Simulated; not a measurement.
## Single-point calculation, with input and output: WS$_{2}$ (part 3 of 3)

WS$_{2}$ (P-3m1, 3 atoms in the cell); DFT r2SCAN, scalar-relativistic, plane waves, PAW, spin-polarised; cutoff 500 eV, 6×6×4 k-mesh, Gaussian smearing of 0.05 eV, collinear spins. The structure was built on a prototype by a generator; it need not be a known phase. It belongs to a series of runs on one base structure; here: natural orbitals of the symmetric run, filled by rank.

Geometry of the input (Å; fractional positions):
```
3.5782  0.0000  0.0000
-1.7891  3.0988  0.0000
0.0000  0.0000  5.7724
W  0.0000  0.0000  0.0000
S  0.3333  0.6667  0.2520
S  0.6667  0.3333  0.7480
```

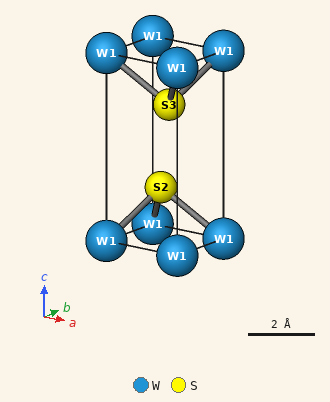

Figure 1. The structure as given in the input (ball-and-stick view of the cell of the calculation, seen slightly off an axis; atoms are numbered from 1 in the order of the input).

### Log, continued
```
SCF iter  50: F=-12209.989458 eV  HF=-12209.989458 eV  |F-HF|=2.36e-11  |Δ(HF+E_count)|=   1.14e-9  Δρ=2.15e-7 (↑2.15e-7 ↓1.55e-7)  dr2=5.75e-11  dr2_τ=3.12e-12  dr2_m=1.01e-11  M=0.058 μB ∫|m|=0.120 μB  ethr=1.17e-11  ⟨swp⟩=5.1  Hψ=9148  notcnv=0
SCF iter  51: F=-12209.989458 eV  HF=-12209.989458 eV  |F-HF|=2.00e-11  |Δ(HF+E_count)|=  1.82e-12  Δρ=2.15e-7 (↑2.15e-7 ↓1.55e-7)  dr2=5.75e-11  dr2_τ=3.12e-12  dr2_m=1.01e-11  M=0.058 μB ∫|m|=0.120 μB  ethr=1.00e-12  ⟨swp⟩=5.0  Hψ=8950  notcnv=0
WARN: hamiltonian.hubbard: on 2 of 2 specified blocks the occupation matrix of this SCF's result fails the test of the specified filling. At site 0 ↑ (sites count from 0 in the list of atoms of the cell that this SCF solves) the least filled combination of the orbitals specified full has occupation 0.495, and the fullest combination of the orbitals specified empty has occupation 0.495; the filling counts as kept where the first is at least 0.75 and exceeds the second by more than 0.25. The same holds at site 0 ↓. The state of this SCF's result may not hold the specified filling, though these bounds can also misjudge a state that does. This warning does not say which state is lower in energy, or whether the specified filling is a self-consistent state at all; see hamiltonian.hubbard.sites[].starting_ns, Limitations, and scf.initial_density.shell_occupations in the input reference
SCF 1 converged in 51 iterations: F = -12209.989458 eV  dr2 = 5.75e-11
  greatest PAW one-centre occupation: 0.999 electrons in one spin orbital (limit 2), on the W atom at site 0 (counted from 0), in its partial waves of l = 0
SCF converged after 51 iterations
Magnetization: 0.0575 μB (13.0288 up, 12.9712 down)
Absolute magnetization: 0.1242 μB (∫|ρ↑−ρ↓|, with the PAW one-centre terms)
Spin contamination: 0.0064 ħ² per cell (⟨S²⟩ above its minimum at these occupations)
Per-site moments (μB) at R_I (Å): [(0.046815097816081445, 1.0422319882643254), (-0.004737425496704504, 1.0422319882643254), (-0.00473742549670454, 1.0422319882643254)]
Free energy (F): -12209.989458 eV
Harris-Foulkes:  -12209.989458 eV  (|F-HF|=2.00e-11)
Internal energy: -12209.989046 eV  (E = F + TS)
E sigma→0 (E₀):  -12209.989252 eV
Entropy (-TS):   -0.000412 eV (-0.137 meV/atom)
Fermi energy:    8.879199 eV
--- Per-component energies (eV) ---
  E_band       = -272.202857
  E_kinetic    = 653.691871
  E_local      = -1677.785648  (includes V_loc(G=0)·N_el)
  E_nonlocal   = 58.008552
  E_hartree    = 628.527557
  E_xc         = -427.776441
  E_vxc        = -442.108342  (∫ρ·V_xc dr)
  E_paw        = -9811.664102  (= ΣΔE_a)
  E_vpaw       = -143.032887  (= ΣTr[D̂ρ^β])
  E_aug_tail   = -0.000046  (compensation charges beyond the density's cutoff)
  E_vtau       = 21.968700  (kinetic-family band-sum trace: ∫τ·v_τ [+ j·A + Jᵃ·Aᵃ] dr)
  E_ewald      = -1632.183307
  E_core_change = -0.807482  (= ΣΔE_core)
  E_smearing   = -0.000412  (= −TS)
  E_closure    = 0.000000  (closes the sum)
  Σ components = -12209.989458   (vs F -12209.989458, Δ=0.00e0)
--- Specified on-site occupations, and those of the state reported ---
  electrons in the specified blocks: 2.1000 specified, 4.6471 found
  site 0 (l=d) ↓: largest change of an orbital's occupation 0.4949; electrons 0.1000 specified, 2.2894 found; spectral distance 0.9848
  site 0 (l=d) ↑: largest change of an orbital's occupation 0.4754; electrons 2.0000 specified, 2.3577 found; spectral distance 0.9654
--- Forces (eV/Å), atoms counted from 1 ---
  atom   1  W      0.00000000     0.00000000     0.00000000
  atom   2  S      0.00000000     0.00000031    -1.12401854
  atom   3  S     -0.00000000    -0.00000031     1.12401854
  max |Σ_I F_I| component: 0.00e0 eV/Å
--- Stress (GPa, compression-positive) ---
      -19.519107       0.000000       0.000000
        0.000000     -19.519099       0.000002
        0.000000       0.000002      -7.454593
  P = ⅓ Tr σ = -15.4976 GPa (-154.976 kbar)
--- Band table (eV; the first three rows and the last of 94) ---
  k-point 0 ↑: bands = ["-68.2011", "-31.7618", "-31.7618", "-31.5721", "-6.2662", "-4.4056", "2.3639", "4.2323", "4.2323", "7.6424", "7.6424", "7.8070", "8.1036", "8.1036", "8.7996", "12.0410", "12.0410", "13.8539"]
  k-point 1 ↑: bands = ["-68.2011", "-31.7618", "-31.7618", "-31.5722", "-6.1404", "-4.6372", "2.8794", "4.2509", "4.2509", "6.7205", "7.5549", "7.5549", "8.0909", "8.0909", "9.1516", "12.2452", "12.2452", "14.2693"]
  k-point 2 ↑: bands = ["-68.2011", "-31.7618", "-31.7618", "-31.5722", "-5.9706", "-4.9057", "3.6425", "4.2699", "4.2699", "5.6422", "7.4720", "7.4720", "8.0768", "8.0768", "9.2819", "12.4599", "12.4599", "14.5755"]
  k-point 46 ↓: bands = ["-68.1657", "-31.8326", "-31.7850", "-31.4407", "-4.6933", "-4.6104", "2.8085", "3.7651", "4.5351", "4.9434", "5.1910", "5.8773", "8.7973", "9.4440", "9.8582", "11.9301", "13.1121", "14.7878"]
Occupation matrices written to [file]
--- Löwdin populations: 3 sites ---
  site symbol       q [e]    m [muB]
     0      W     13.2791     0.0707
     1      S      6.2597    -0.0073
     2      S      6.2597    -0.0073
  spilling = 0.007755 (of n_electrons = 26.000000)
--- Occupation matrices: 1 shell (run DFT+U table (all-electron-ortho-atomic); ε = 2.00e-2, provisional) ---
  W0 d_5D: site group D3d (-3m)
  W0 d_5D up     Tr n = 2.3577  λ = 0.409 0.409 0.495 0.495 0.548  [2× xy 0.46 (Eg 0.63) Eg(1.00) | 2× xz 0.46 (T2g 0.63) Eg(1.00) | z2 1.00 (T2g 1.00) A1g(1.00)]
  W0 d_5D dn     Tr n = 2.2894  λ = 0.412 0.412 0.435 0.515 0.515  [2× x2-y2 0.42 (Eg 0.73) Eg(1.00) | z2 1.00 (T2g 1.00) A1g(1.00) | 2× yz 0.42 (T2g 0.73) Eg(1.00)]
  specified occupation → W0 d_5D up: matrix, ‖Δ‖_F = 0.9655, Tr Δ = -0.3577, displaced = 1.0751, d_λ = 0.9654; orbital distance = 0.7073
  specified occupation → W0 d_5D dn: matrix, ‖Δ‖_F = 0.9848, Tr Δ = -2.1894, displaced = 1.0947, d_λ = 0.9848; orbital distance = 0.0000
  Tr n, λ and their labels are of the run-group-symmetrised matrices; stabiliser: 12 of 24 elements of G0×{1,Θ} (closed), max defect 3.0e-6 at τ = 4.2e-3
```

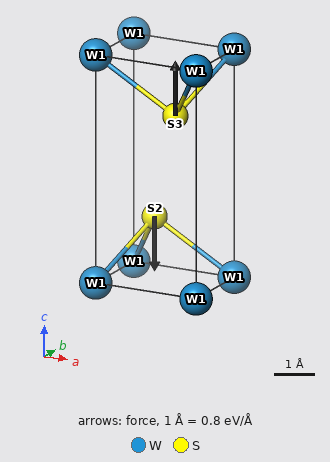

Figure 2. Forces on the atoms as black arrows (ball-and-stick view of the cell of the calculation, seen slightly off an axis; atoms are numbered from 1 in the order of the input). The largest act on S2, S3 (1.12 eV/Å). The geometry is not a stationary point of this energy.

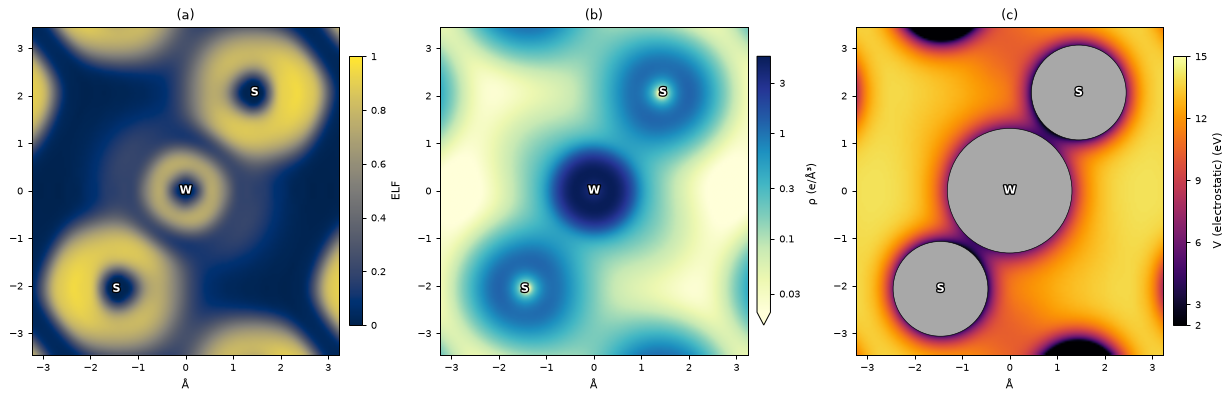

Figure 3. (a) ELF; (b) valence pseudo-density; (c) electrostatic potential energy of an electron on the (110) plane of the conventional cell. Grey discs, where drawn, cover atomic cores. The plane passes through W and S nuclei. W–S (2.53 Å): ρ at the midpoint is about 0.5 e/Å³; the ELF is about 0.45 at the midpoint. Away from the nuclei the density in this plane falls to 0.01 e/Å³ at its lowest. The strong features right at W lie inside the PAW spheres (semicore, d or f shells) and say nothing about bonding. Outside the cores the potential energy rises away from the atoms and is highest about 2.5 Å from the nearest atoms; outside the discs it spans about 12 eV, and its zero is arbitrary. The plotted fields are those of the smooth pseudo-waves, so they aren't physical inside the PAW spheres.

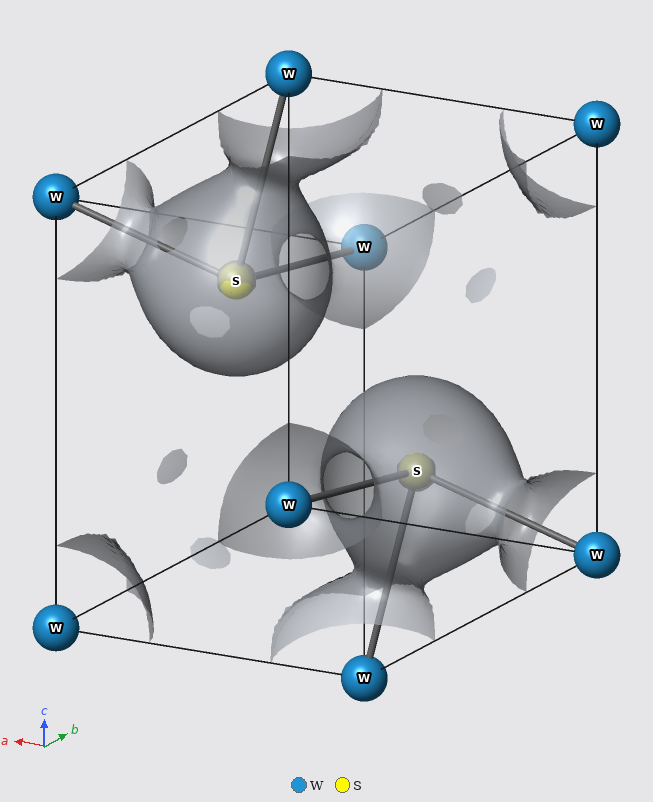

Figure 4. Isosurface of the valence pseudo-density at 0.4 e/Å³ (grey), seen at an oblique angle. Sticks mark near contacts. The outline is the cell set on symmetry axes. At this value the density is joined into sheets; it holds about 75 % of the electrons treated as valence (semicore included). On the grid the lowest density along these lines, outside the cores, is 0.49 e/Å³ (W–S, 2.53 Å).

### Results in brief

- outcome: converged
- space group (tolerance 0.01 Å): P-3m1 (164)
- electrons treated: 26
- free energy: −12209.9895 eV
- Fermi energy: 8.879 eV
- gap on the k-point mesh: none (metallic)
- net moment of the cell: 0.06 μB
- integrated absolute moment: 0.12 μB
- pressure: −15.50 GPa
- largest force (length of the vector): 1.124 eV/Å
- hardware: 4 threads of Arm Neoverse N1, 16 GiB of memory available, shared host
- wall time: 1.8 min (CPU time 7.1 min)
- peak memory: 0.72 GiB

The program warns: the typed occupations were not kept; the occupation matrices lower the symmetry. Spin–orbit coupling is left out, which matters for W.
